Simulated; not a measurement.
## Thickness series of a W/AlN/W junction

How fast does the current through W/AlN/W fall with each added layer? Both electrodes are W bcc(001); the barrier is AlN zinc blende(001) (N and N faces). In the first transport cell, after relaxation, the nearest pair of electrode and barrier is W–N at 2.52 Å, at a slant, at the lower face and W–N at 2.52 Å, at a slant, at the upper one. All share a net of side 3.17 Å, which strains the lower electrode by +0.0 % and the barrier by +1.9 %, against typed lattice constants near PBE's. The first steps treat the bulk electrodes alone.

Program: an electronic-structure code. Level of theory: PBE DFT, plane waves, PAW files, in the first sound run; inputs show where later runs differ. Results are calculated unless marked as measured.

## (1) The starting structure

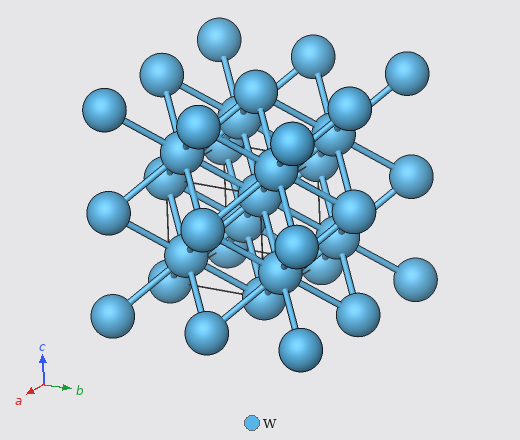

The cell as given, slightly off an axis (tungsten blue). 2×2×2 cells are drawn. Some periodic images of atoms are drawn too.

## (2) The strained electrode

The electrode is held to the junction's net and relaxed along the normal; its spacing is used for the ideal lead layers.

Contents of input.yaml:

```yaml
crystal:
  lattice:
    - [3.17, 0.0, 0.0]
    - [0.0, 3.17, 0.0]
    - [0.0, 0.0, 3.17]
  atoms:
    - { symbol: W, position: [0.0, 0.0, 0.0] }
    - { symbol: W, position: [0.5, 0.5, 0.5] }
kpoints:
  mp_grid: { grid: [10, 10, 10] }
scf:
  occupations: { method: fermi_dirac, width: 0.1 }
  max_iter: 150
hamiltonian:
  xc: pbe
relax:
  f_tol: 0.01
  max_steps: 40
  cell: { fix: [a, b, angles] }
```

The run is started by

```bash
dft run input.yaml --threads 4 --pin off --max-ram 12288MiB --backend cpu --events-out ev --progress --plain --runs-dir out
```

Numbers of over 12 decimals in the logs are rounded to 6 here.

What it wrote:

```text
Warning: crystal.symmetry: narrowed to the stabiliser of the fixed cell quantities (relax.cell.fix) — unitary ops 96 → 32. The narrowing is safe, since a smaller group never makes results wrong: the run goes on under it, on as many k-points as the starting group would need, or more. Excluded: 64 operations that would move a fixed cell quantity at a test strain (relax.cell.fix fixes a, b, alpha, beta, gamma). The cell can leave their symmetry as it relaxes.
Engine: dft, x86_64-unknown-linux-gnu
Pseudopotentials: kind: paw
Pseudopotential: W, paw, valence charge 14, recommended cutoff 420 eV (normal), W.paw
Functional definition: PBE
  parameter kappa = 0.804
  parameter beta = 0.066725
  exchange = pbe_x(kappa = kappa, mu = beta*pi^2/3)
  correlation = pbe_c(beta = beta)
Crystal: 2 atoms, lattice volume = 31.855 Å³
Basis set: ecut = 420 eV, 619 PW (Γ), exchange–correlation on 48×48×48 points (8 copies of the dense FFT grid, shifted against one another)
Bands: 18, of which v1, the nominal top of the filled ones, is band 14 counted from 1 (13 counted from 0)
Symmetry: 32 space group operations
k-points: 126 of 1000
Non-local potential: W, projectors of the file, l = 0: 3, l = 1: 2, l = 2: 2, l = 3: 1
PAW form: soft (Blöchl's): semilocal exchange-correlation on the pseudo side does not see the compensation charge
PAW one-centre angular grid: W, 590 points (default); XC on 64 Gauss nodes
Initial density: superposition of atomic densities (neutral atoms: chi_scale 0, normalization atom), corrected by the library's trained network
Initial wavefunctions: pseudopotential atomic-orbital guess
Functional: x = pbe(κ = 0.804, μ = 0.219515), c = pbe(β = 0.066725)
SCF iter   1: F=—  HF=-20769.658189 eV  |F-HF|=—  |Δ(HF+E_count)|=         —  Δρ=1.65e-3  dr2=3.03e-4  ethr=1.77e-3  ⟨swp⟩=5.0  Hψ=9307  notcnv=0
preconditioner: auto → none  [metal: Δε(μ)=0.165 eV  Ē_g=5.609 eV  σ=0.100 eV  W_gap=0.38  n_scr=6 (ndim 8)  ℏωp=22.8 eV  f_vac=0.000  D(μ)=0.81/eV (n_scr^D=6)  sad-step TF]
SCF iter   2: F=—  HF=-20769.659035 eV  |F-HF|=—  |Δ(HF+E_count)|=   8.46e-4  Δρ=1.01e-3  dr2=1.26e-4  ethr=1.08e-6  ⟨swp⟩=2.4  Hψ=5081  notcnv=0
SCF iter   3: F=—  HF=-20769.659093 eV  |F-HF|=—  |Δ(HF+E_count)|=   5.79e-5  Δρ=2.69e-4  dr2=1.21e-5  ethr=4.48e-7  ⟨swp⟩=2.0  Hψ=3898  notcnv=0
SCF iter   4: F=—  HF=-20769.659083 eV  |F-HF|=—  |Δ(HF+E_count)|=   9.82e-6  Δρ=1.07e-4  dr2=1.50e-6  ethr=4.31e-8  ⟨swp⟩=3.0  Hψ=4136  notcnv=0
iter 5 did not close the SCF: its close was put off for the readings that it lacked (scf_convergence_deferred on its scf_iter line)
SCF iter   5: F=-20769.659082 eV  HF=-20769.659082 eV  |F-HF|=1.31e-9  |Δ(HF+E_count)|=   4.22e-7  Δρ=5.40e-6  dr2=4.91e-9  ethr=5.37e-9  ⟨swp⟩=2.1  Hψ=3786  notcnv=0
SCF iter   6: F=-20769.659082 eV  HF=-20769.659082 eV  |F-HF|=2.51e-10  |Δ(HF+E_count)|=  1.56e-10  Δρ=1.63e-6  dr2=3.26e-10  ethr=1.75e-11  ⟨swp⟩=1.6  Hψ=6948  notcnv=0
SCF 1 converged in 6 iterations: F = -20769.659082 eV  dr2 = 3.26e-10
  greatest PAW one-centre occupation: 1.000 electrons in one spin orbital (limit 2), on the W atom at site 1 (counted from 0), in its partial waves of l = 0
relax step   1: F+E_penalty+E_count = -20769.65908245 eV  Δ(F+E_penalty+E_count) = +0.000e0 eV  max|allowed force component| = 1.499e-29 eV/Å  Δτ_max = 0.0000 Å  P = +4.091 GPa  Ω = 31.855 Å³  fix = [a, b, alpha, beta, gamma]  reactions: a +4.091, b +4.091 GPa  (6 SCF iters, dr2 threshold 1.00e-7 eV, accepted)
Crystal: 2 atoms, lattice volume = 32.844 Å³
Basis set: ecut = 420 eV, 643 PW (Γ), exchange–correlation on 48×48×48 points (8 copies of the dense FFT grid, shifted against one another)
Initial density: handed on by an earlier stage of this run
Initial wavefunctions: those handed on with the density
iter 1 solved again at ethr=4.33e-6 eV; its pass at ethr=3.10e-3 eV (dr2=1.21e-3 eV) is discarded
SCF iter   1: F=—  HF=-20769.634555 eV  |F-HF|=—  |Δ(HF+E_count)|=         —  Δρ=3.27e-3  dr2=1.28e-3  ethr=4.33e-6  ⟨swp⟩=2.6  Hψ=14407  notcnv=0
preconditioner: auto → none  [metal: Δε(μ)=0.021 eV  Ē_g=5.422 eV  σ=0.100 eV  W_gap=0.05  n_scr=6 (ndim 8)  ℏωp=22.4 eV  f_vac=0.000  D(μ)=0.90/eV (n_scr^D=6)]
SCF iter   2: F=—  HF=-20769.634516 eV  |F-HF|=—  |Δ(HF+E_count)|=   3.88e-5  Δρ=1.55e-3  dr2=2.61e-4  ethr=4.33e-6  ⟨swp⟩=1.0  Hψ=2270  notcnv=0
SCF iter   3: F=—  HF=-20769.634554 eV  |F-HF|=—  |Δ(HF+E_count)|=   3.72e-5  Δρ=1.40e-4  dr2=2.20e-6  ethr=9.33e-7  ⟨swp⟩=1.0  Hψ=2270  notcnv=0
SCF iter   4: F=—  HF=-20769.634553 eV  |F-HF|=—  |Δ(HF+E_count)|=   9.04e-7  Δρ=1.26e-5  dr2=3.05e-8  ethr=7.87e-9  ⟨swp⟩=2.7  Hψ=3699  notcnv=0
iter 5 did not close the SCF: its close was put off for the readings that it lacked (scf_convergence_deferred on its scf_iter line)
SCF iter   5: F=-20769.634553 eV  HF=-20769.634553 eV  |F-HF|=7.13e-10  |Δ(HF+E_count)|=   8.73e-9  Δρ=4.30e-6  dr2=1.40e-9  ethr=1.09e-10  ⟨swp⟩=2.0  Hψ=3827  notcnv=0
SCF iter   6: F=-20769.634553 eV  HF=-20769.634553 eV  |F-HF|=1.09e-11  |Δ(HF+E_count)|=  7.64e-10  Δρ=5.54e-7  dr2=2.43e-11  ethr=4.98e-12  ⟨swp⟩=1.2  Hψ=5211  notcnv=0
SCF 2 converged in 6 iterations: F = -20769.634553 eV  dr2 = 2.43e-11
relax step   2: F+E_penalty+E_count = -20769.63455279 eV  Δ(F+E_penalty+E_count) = +2.453e-2 eV  max|allowed force component| = 3.106e-30 eV/Å  Δτ_max = 0.0000 Å  P = -4.963 GPa  Ω = 32.844 Å³  energy of the carried Pulay correction = -4.625e-4 eV  fix = [a, b, alpha, beta, gamma]  (6 SCF iters, dr2 threshold 2.00e-7 eV, rejected (line search))
Crystal: 2 atoms, lattice volume = 32.119 Å³
iter 1 solved again at ethr=2.24e-6 eV; its pass at ethr=3.10e-3 eV (dr2=6.28e-4 eV) is discarded
SCF iter   1: F=—  HF=-20769.661981 eV  |F-HF|=—  |Δ(HF+E_count)|=         —  Δρ=2.39e-3  dr2=6.54e-4  ethr=2.24e-6  ⟨swp⟩=2.5  Hψ=14244  notcnv=0
preconditioner: auto → none  [metal: Δε(μ)=0.132 eV  Ē_g=5.560 eV  σ=0.100 eV  W_gap=0.31  n_scr=6 (ndim 8)  ℏωp=22.7 eV  f_vac=0.000  D(μ)=0.81/eV (n_scr^D=6)]
SCF iter   2: F=—  HF=-20769.661963 eV  |F-HF|=—  |Δ(HF+E_count)|=   1.88e-5  Δρ=1.14e-3  dr2=1.35e-4  ethr=2.24e-6  ⟨swp⟩=1.0  Hψ=2270  notcnv=0
SCF iter   3: F=—  HF=-20769.661983 eV  |F-HF|=—  |Δ(HF+E_count)|=   2.01e-5  Δρ=9.91e-5  dr2=1.04e-6  ethr=4.81e-7  ⟨swp⟩=1.0  Hψ=2270  notcnv=0
SCF iter   4: F=—  HF=-20769.661979 eV  |F-HF|=—  |Δ(HF+E_count)|=   4.07e-6  Δρ=9.46e-6  dr2=1.45e-8  ethr=3.73e-9  ⟨swp⟩=2.6  Hψ=3747  notcnv=0
SCF iter   5: F=—  HF=-20769.661979 eV  |F-HF|=—  |Δ(HF+E_count)|=   2.98e-9  Δρ=3.26e-6  dr2=7.41e-10  ethr=5.19e-11  ⟨swp⟩=2.0  Hψ=3837  notcnv=0
SCF iter   6: F=-20769.661979 eV  HF=-20769.661979 eV  |F-HF|=0.00e0  |Δ(HF+E_count)|=  4.37e-10  Δρ=3.38e-7  dr2=8.27e-12  ethr=1.00e-12  ⟨swp⟩=5.0  Hψ=10926  notcnv=0
SCF 3 converged in 6 iterations: F = -20769.661979 eV  dr2 = 8.27e-12
relax step   3: F+E_penalty+E_count = -20769.66197866 eV  Δ(F+E_penalty+E_count) = -2.896e-3 eV  max|allowed force component| = 9.072e-30 eV/Å  Δτ_max = 0.0000 Å  P = +1.497 GPa  Ω = 32.119 Å³  energy of the carried Pulay correction = -1.248e-4 eV  fix = [a, b, alpha, beta, gamma]  reactions: a +2.435, b +2.435 GPa  (6 SCF iters, accepted)
[...]
relax step   4: F+E_penalty+E_count = -20769.66201674 eV  Δ(F+E_penalty+E_count) = -3.808e-5 eV  max|allowed force component| = 3.057e-30 eV/Å  Δτ_max = 0.0000 Å  P = +1.718 GPa  Ω = 32.096 Å³  energy of the carried Pulay correction = -1.140e-4 eV  fix = [a, b, alpha, beta, gamma]  reactions: a +2.577, b +2.577 GPa  (6 SCF iters, dr2 threshold 2.00e-7 eV, accepted)
Initial wavefunctions: pseudopotential atomic-orbital guess (no wavefunctions were taken with the density)
iter 1 solved again at ethr=1.42e-8 eV; its pass at ethr=3.10e-3 eV (dr2=3.96e-6 eV) is discarded
SCF iter   1: F=—  HF=-20769.662139 eV  |F-HF|=—  |Δ(HF+E_count)|=         —  Δρ=2.64e-5  dr2=3.15e-8  ethr=1.42e-8  ⟨swp⟩=3.8  Hψ=16801  notcnv=0
SCF iter   2: F=—  HF=-20769.662135 eV  |F-HF|=—  |Δ(HF+E_count)|=   4.36e-6  Δρ=1.30e-5  dr2=6.94e-9  ethr=1.12e-10  ⟨swp⟩=2.9  Hψ=4229  notcnv=0
SCF iter   3: F=—  HF=-20769.662135 eV  |F-HF|=—  |Δ(HF+E_count)|=   4.71e-9  Δρ=8.36e-7  dr2=7.27e-11  ethr=2.48e-11  ⟨swp⟩=2.9  Hψ=4154  notcnv=0
iter 4 did not close the SCF: its close was put off for the readings that it lacked (scf_convergence_deferred on its scf_iter line)
SCF iter   4: F=-20769.662135 eV  HF=-20769.662135 eV  |F-HF|=1.09e-11  |Δ(HF+E_count)|=  2.18e-11  Δρ=1.90e-7  dr2=3.02e-12  ethr=1.00e-12  ⟨swp⟩=1.3  Hψ=2535  notcnv=0
iter 5 did not close the SCF: its close was put off for the readings that it lacked (scf_convergence_deferred on its scf_iter line)
SCF iter   5: F=-20769.662135 eV  HF=-20769.662135 eV  |F-HF|=0.00e0  |Δ(HF+E_count)|=  1.46e-11  Δρ=2.80e-8  dr2=9.61e-14  ethr=1.00e-12  ⟨swp⟩=1.0  Hψ=2268  notcnv=0
iter 6 did not close the SCF: its close was put off for the readings that it lacked (scf_convergence_deferred on its scf_iter line)
SCF iter   6: F=-20769.662135 eV  HF=-20769.662135 eV  |F-HF|=0.00e0  |Δ(HF+E_count)|=  3.64e-12  Δρ=3.90e-9  dr2=1.61e-15  ethr=1.00e-12  ⟨swp⟩=1.0  Hψ=2268  notcnv=0
iter 7 did not close the SCF: its close was put off for the readings that it lacked (scf_convergence_deferred on its scf_iter line)
SCF iter   7: F=-20769.662135 eV  HF=-20769.662135 eV  |F-HF|=1.09e-11  |Δ(HF+E_count)|=  1.09e-11  Δρ=6.73e-10  dr2=1.54e-16  ethr=1.00e-12  ⟨swp⟩=1.0  Hψ=2268  notcnv=0
SCF iter   8: F=-20769.662135 eV  HF=-20769.662135 eV  |F-HF|=3.64e-12  |Δ(HF+E_count)|=  3.64e-12  Δρ=1.07e-10  dr2=3.00e-18  ethr=1.00e-12  ⟨swp⟩=2.3  Hψ=5771  notcnv=0
SCF 5 converged in 8 iterations: F = -20769.662135 eV  dr2 = 3.00e-18
relax step   5: F+E_penalty+E_count = -20769.66213493 eV  Δ(F+E_penalty+E_count) = -1.182e-4 eV  max|allowed force component| = 7.741e-30 eV/Å  Δτ_max = 0.0000 Å  P = +1.717 GPa  Ω = 32.096 Å³  fix = [a, b, alpha, beta, gamma]  reactions: a +2.576, b +2.576 GPa  stress off target by 3.58e-4 GPa on what of the cell is left free  SCF on the basis re-selected at this cell (its energy is not comparable with the rows above)  (8 SCF iters)
basis re-selected at this cell: Δ(F+E_penalty+E_count) = -1.182e-4 eV, ΔP = -0.001 GPa vs the last step (what re-selecting the basis moved, of the pressure what is left beyond the Pulay correction that the steps carried, after the strain that the cell walked since its last selection, with what the two solves' SCF thresholds leave and, on support functions, any second-order correction that the steps lacked; it is no m [...]
SCF converged after 8 iterations
Free energy (F): -20769.662135 eV
Harris-Foulkes:  -20769.662135 eV  (|F-HF|=3.64e-12)
Internal energy: -20769.634300 eV  (E = F + TS)
E sigma→0 (E₀):  -20769.648217 eV
Entropy (-TS):   -0.027835 eV (-13.917 meV/atom)
Fermi energy:    22.295164 eV
--- Per-component energies (eV) ---
  E_band       = -171.309411
  E_kinetic    = 899.528471
  E_local      = -1214.069933  (includes V_loc(G=0)·N_el)
  E_nonlocal   = 0.543098
  E_hartree    = 434.996127
  E_xc         = -533.852014
  E_vxc        = -477.538395  (∫ρ·V_xc dr)
  E_paw        = -17124.812304  (= ΣΔE_a)
  E_vpaw       = -249.764784  (= ΣTr[D̂ρ^β])
  E_aug_tail   = -0.000123  (compensation charges beyond the density's cutoff)
  E_ewald      = -3231.967623
  E_smearing   = -0.027835  (= −TS)
  E_closure    = 0.000000  (closes the sum)
  Σ components = -20769.662135   (vs F -20769.662135, Δ=0.00e0)
--- Forces (eV/Å), atoms counted from 1 ---
  atom   1  W      0.00000000     0.00000000     0.00000000
  atom   2  W     -0.00000000     0.00000000     0.00000000
  max |Σ_I F_I| component: 1.29e-29 eV/Å
--- Stress (GPa, compression-positive) ---
        2.575542      -0.000000       0.000000
       -0.000000       2.575542       0.000000
        0.000000       0.000000      -0.000358
  P = ⅓ Tr σ = 1.7169 GPa (17.169 kbar)
--- Relaxed structure (4 steps of the walk, 3 accepted, 1 SCFs on fresh bases) ---
  F+E_penalty+E_count = -20769.66213493 eV   max|allowed force component| = 7.741e-30 eV/Å   (the final SCF, on the basis selected at the relaxed cell)
  cell:  # Å, volume = 32.0960 Å³
    - [3.17, 0, 0.0]
    - [0, 3.17, 0.0]
    - [0.0, 0.0, 3.193983]
  atoms:
    - { symbol: W, position: [0.0, 0.0, 0.0] }
    - { symbol: W, position: [0.5, 0.5, 0.5] }
```

The job ended after 2.5 s (4 threads of Intel Xeon Platinum 8559C (Emerald Rapids), shared host; peak memory 0.44 GiB; 8.7 s of CPU time).

Step by step:

```csv
step,energy less that of the first step (eV),largest force component (eV/Å),pressure (GPa),volume (Å³)
1,0.0000,0.0000,4.09,31.86
2,0.0245,0.0000,-4.96,32.84
3,-0.0029,0.0000,1.50,32.12
4,-0.0029,0.0000,1.72,32.10
5*,-0.0031,0.0000,1.72,32.10
```

Relaxation steps marked * repeat the geometry before them on a plane-wave basis chosen anew for their cell, so energy and pressure can jump there. Relaxation step 2 was tried and not accepted.

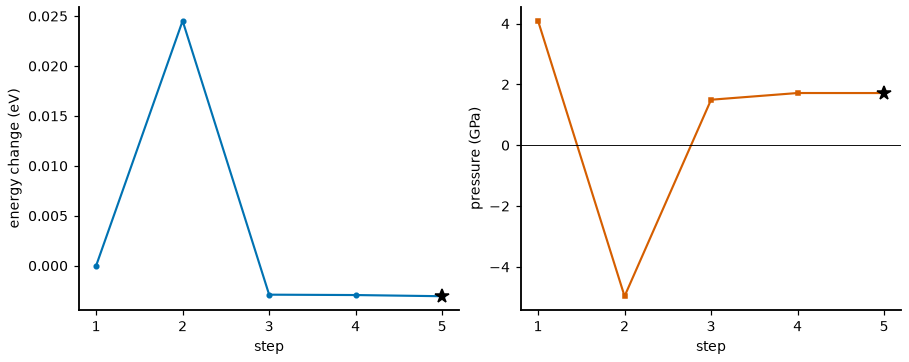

Energy and pressure along the relaxation. Stars mark steps on a basis chosen anew.

```csv
cell as run,before,after,change
a (Å),3.170,3.170,+0.0 %
b (Å),3.170,3.170,+0.0 %
c (Å),3.170,3.194,+0.8 %
volume (Å³/atom),15.93,16.05,+0.8 %
```

The relaxed structure:

```
W
1.0
     3.17000    0.00000    0.00000
     0.00000    3.17000    0.00000
     0.00000    0.00000    3.19398
W
2
Direct
  0.00000 0.00000 0.00000
  0.50000 0.50000 0.50000
```

Numbers from this step:

| Quantity | Value |
| --- | --- |
| free energy | -20769.6621 eV |
| Fermi energy | 22.30 eV |
| pressure | 1.717 GPa |

The cell grew by 0.8 % in volume.

[end of part 1 of 7]

[Logs are printed without paths, hosts, clocks, repeated set-up lines and the standing remarks that a program may print on its own settings, such as how far it seeks lower states.]

[Hosts, paths, dates, database ids (printed as entryN), source tags and the programs' standing remarks are cut or masked in the printed files.]
